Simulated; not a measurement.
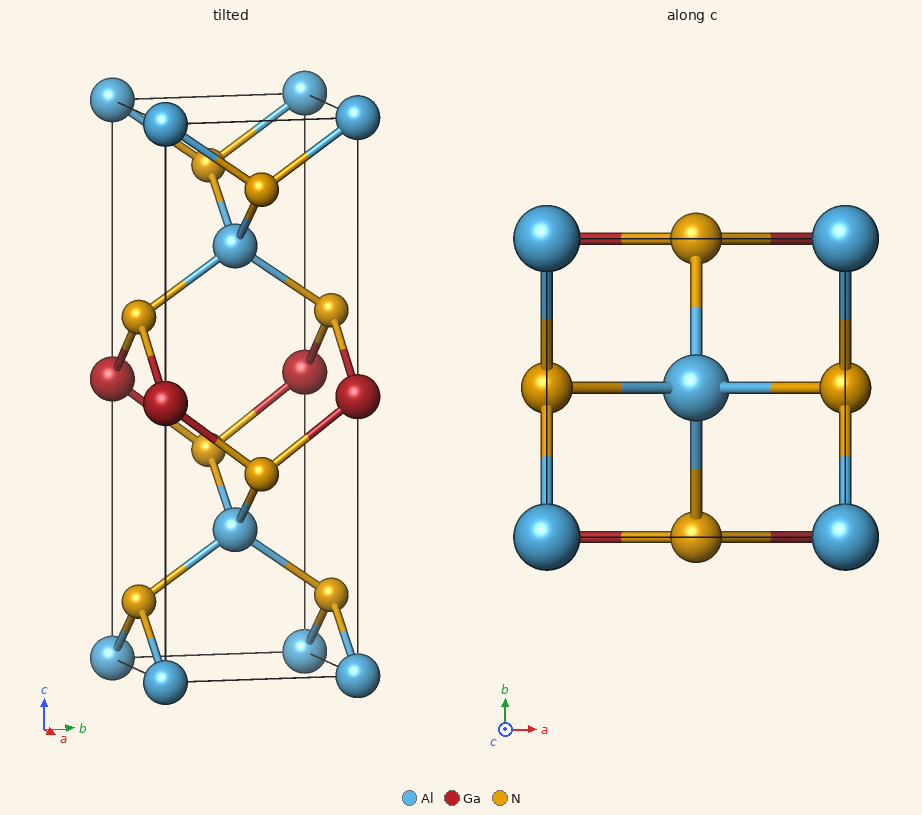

A ball-and-stick rendering, viewed slightly off an axis and along the c axis. The frame is the conventional unit cell; atoms at its boundary are shown with their periodic copies. Cell: a = 3.14 Å, b = 3.14 Å, c = 8.86 Å, α = 90.00°, β = 90.00°, γ = 90.00°.

Provenance: a structure type filled with these elements by a generator (whether the compound takes this form wasn't checked). Earlier steps of the study may have refined or changed the cell and positions. The program was used for an electronic-structure calculation on it.

> Caption:

Composition: Al$_{3}$GaN$_{4}$. Space group P-4m2 (No. 115), lattice primitive tetragonal. Content of the cell: 3 Al, 1 Ga, 4 N (Z = 1). Each Al has four N in a tetrahedral arrangement at about 1.9 Å. The neighbours of Ga are four N in a tetrahedral arrangement at about 2.0 Å. N takes two kinds of site: 2g with four Al in a tetrahedral arrangement at about 1.9 Å; 2g with two Al and two Ga in a tetrahedral arrangement (about 1.9 Å to Al, 2.0 Å to Ga). The bonds build a three-dimensional framework.

Computational set-up: DFT PBE, scalar-relativistic, plane waves, PAW, a cutoff energy of 420 eV, an 8×8×4 mesh of k-points, Gaussian smearing of 0.02 eV, no spin polarisation.

> Does it come out as a metal, or with a gap?

An insulator at this level, with a gap of 3.21 eV, direct.

> State the Bader charges by element.

Al +2.42 e; Ga +1.53 e; N -2.42 to -1.98 e.

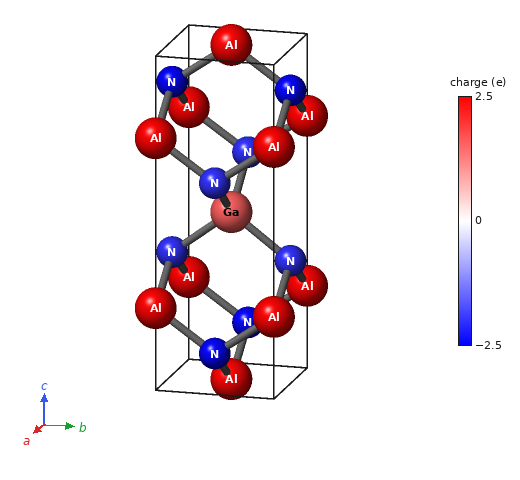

The atoms coloured by those charges. The run's cell of 8 atoms is drawn, so axes and origin can differ from the first picture.

> Are forces and stress small enough to call this relaxed?

Yes. All forces vanish to within 0.01 eV/Å. The pressure is 0.0 GPa, close to zero.

The PBE single point behind this (8 atoms in its input) took 5.1 min on one thread of Intel Xeon at 2.5 GHz (Skylake/Cascade Lake), with a peak memory of 0.55 GiB. Command: `dft run input.yaml --threads 1 --pin off --max-ram 2560MiB --backend cpu --events-out ev --progress --plain --runs-dir out`. The host was shared, and the program was a development build.
